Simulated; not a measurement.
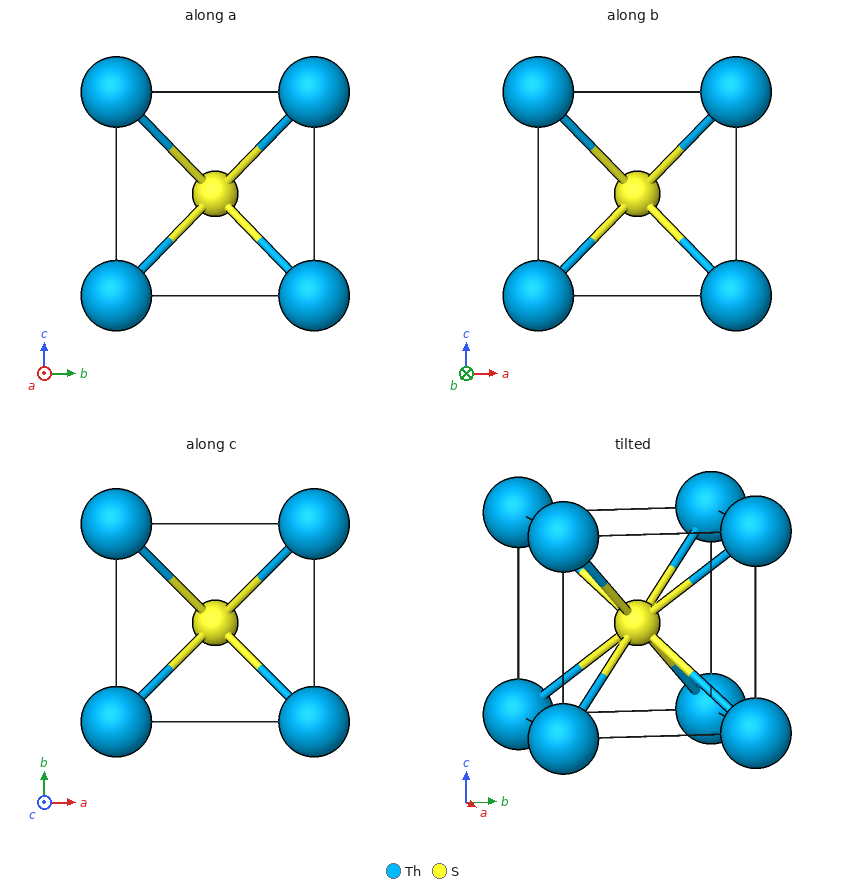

View along the a axis, along the b axis, along the c axis and slightly off an axis, drawn as a ball-and-stick model. One conventional unit cell is outlined, and atoms on its boundary appear in each equivalent place.

Lattice parameters: a = 3.535 Å, b = 3.535 Å, c = 3.641 Å, α = 90.00°, β = 90.00°, γ = 90.00°. Put a along x and b in the xy plane.

Q: Write down what is shown as a POSCAR file.

A:
```
Th S
1.0
     3.535    0.000    0.000
     0.000    3.535    0.000
     0.000    0.000    3.641
Th S
1 1
Direct
  0.0000 0.0000 0.0000
  0.5000 0.5000 0.5000
```

The cell started as a structure type filled with these elements by a generator (whether the compound takes this form wasn't checked). The cell was then strained or its atoms displaced on purpose. An electronic-structure calculation with the program was run on it.

Timing: the PBE single point behind this (2 atoms in its input) took 9.7 s (wall time) on 2 threads (processor not recorded). Command: `dft run input.yaml --threads 2 --pin off --max-ram 2662MiB --backend cpu --events-out ev --progress --plain --runs-dir out`. The program was a development build.
